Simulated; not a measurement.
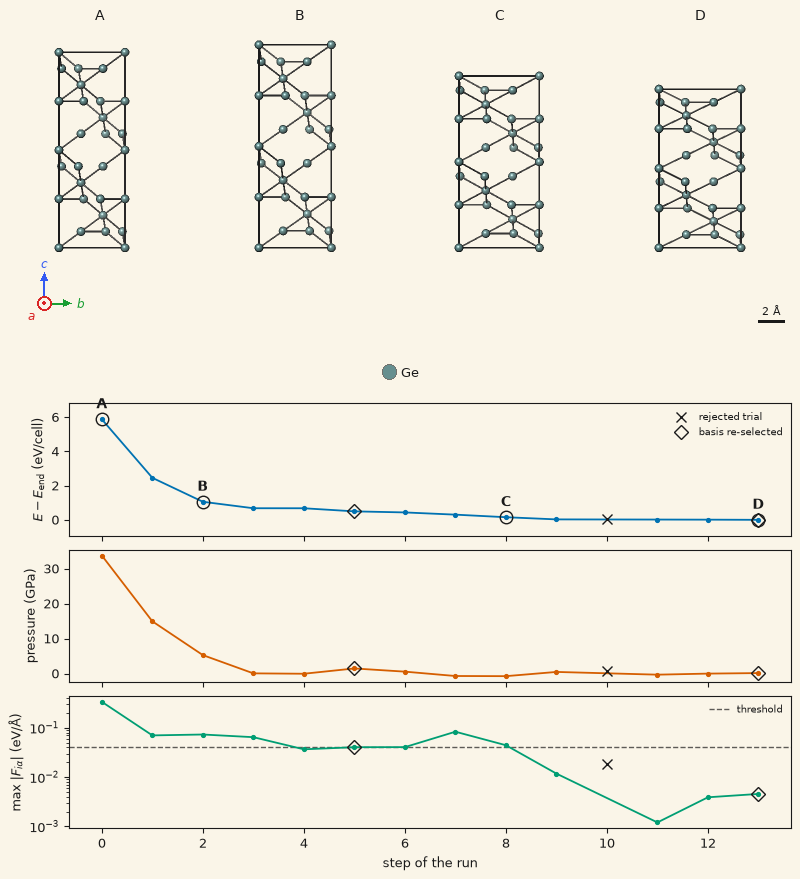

Frames of a relaxation of solid Ge (a generated structure, set up in R-3c) (coarse preliminary run), marked on the history of the run. A ball-and-stick model of the conventional cell (3 times the calculation's cell), seen along the a axis. Lengths and directions refer to the drawn axes.

The calculation used an electronic-structure code, DFT PBE, scalar-relativistic, plane waves, PAW. Set-up: plane-wave cutoff 420 eV; k-point mesh 3 × 3 × 3; occupations gaussian; smearing width 0.1 eV; no spin polarisation; cell and atoms relaxed; force threshold 0.04 eV/Å; at most 70 steps.

What happens along the run?

Answer. Over 10 accepted moves (13 points after the start) the energy falls by 5.871 eV per cell of the calculation. Largest force component: 0.34 eV/Å at the start, 0.0046 eV/Å at the end. The pressure goes from 33.74 to 0.13 GPa. The line search rejected the trial step at point 10 of the run, counted from 0. At 2 points the geometry stayed and the basis and grid were re-selected for the new cell (energy shift of 0.181 eV per cell of the calculation at most each time). The largest moves relative to the cell, 0.20 Å, are those of Ge atoms. The volume changes by +25.4 %, with a = b 6.090 → 7.568 Å (+24.3 %), c 15.625 → 12.683 Å (−18.8 %). Some distances before and after: Ge–Ge 2.321 → 2.691 Å, Ge–Ge 2.270 → 2.621 Å. Among the angles between lasting bonds that change: Ge–Ge–Ge 91.6° → 105.6°, Ge–Ge–Ge 88.4° → 74.4°, Ge–Ge–Ge 141.0° → 128.8°. The space group stays R-3c (No. 167). The run took 3.5 min on 1 thread of Intel(R) Xeon(R) Processor @ 2.50GHz (Skylake/Cascade Lake), on a shared host, peak memory 0.51 GiB. Energy changes below include the shifts from bases selected anew. From step 0 to 2: Ge atoms move most (0.05 Å), volume +24.9 %, energy −4.817 eV per cell of the calculation. From step 2 to 8: Ge atoms move most (0.14 Å), volume +4.5 %, energy −0.901 eV per cell of the calculation. From step 8 to 13: volume −4.0 %, energy −0.153 eV per cell of the calculation.
